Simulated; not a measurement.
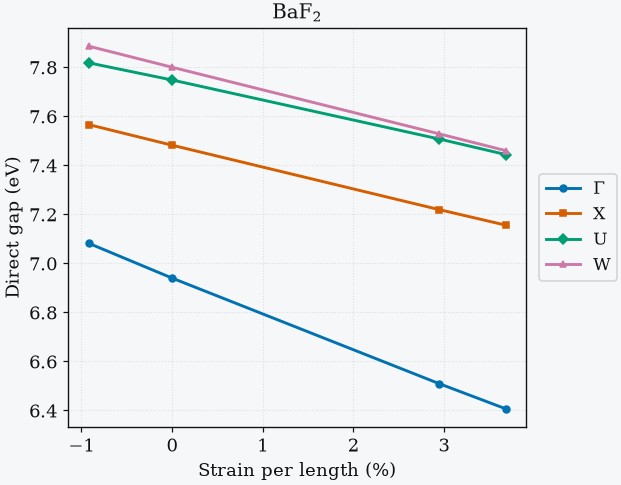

Direct gap at each named k point. The names follow the standardised cell of this lattice; in reduced coordinates of the cell that was run, X is (0.5, 0, 0.5), U is (0.625, 0.25, 0.625) and W is (0.5, 0.25, 0.75).

System: fluorite-type BaF₂, space group Fm-3m, 3 atoms in the primitive cell, relaxed with r2SCAN; unstrained, cubic a = 6.194 Å. All lengths are scaled by the strain listed; symmetry fixes the atoms. Points keep the names and reduced coordinates of the unstrained primitive cell. Computed with an electronic-structure code: PBE, built-in PAW set, no spin polarisation, no spin-orbit coupling, 8×8×8 k mesh, 420 eV cutoff, Fermi-Dirac smearing of 0.02 eV.

How does each gap move from −0.92 % to +3.68 %?

Γ falls by 0.67 eV, X falls by 0.41 eV, U falls by 0.38 eV and W falls by 0.43 eV.

How fast do these gaps move with strain?

Straight lines through the points have slopes of −147 at Γ, −89 at X, −81 at U and −92 at W (meV for each 1 % of strain).

The values:
| strain | Γ (eV) | X (eV) | U (eV) | W (eV) |
| --- | --- | --- | --- | --- |
| −0.92 % | 7.08 | 7.57 | 7.82 | 7.89 |
| 0 % | 6.94 | 7.48 | 7.75 | 7.80 |
| +2.95 % | 6.51 | 7.22 | 7.51 | 7.53 |
| +3.68 % | 6.41 | 7.16 | 7.44 | 7.46 |

The smallest gap over all k points computed is 6.96, 6.84, 6.45 and 6.36 eV in turn; it lies up to 0.12 eV under the lowest value plotted. Spin-orbit coupling is left out, which matters for Ba. LDA, GGA and most meta-GGA functionals understate gaps. The cell was built by a generator and needn't be a form met in nature.

Run times: 4 timed runs behind this (PBE single point; inputs of 3 atoms) took 0.78 to 1.5 s of wall time each, on 4 threads of AMD EPYC (Zen 3) or Arm Neoverse V1 (where recorded). Launch command of the longest: `dft run input.yaml --threads 4 --pin off --max-ram 4608MiB --backend cpu --events-out ev --progress --plain --runs-dir out`. Some hosts were shared, so the times are rough. The program was a development build.
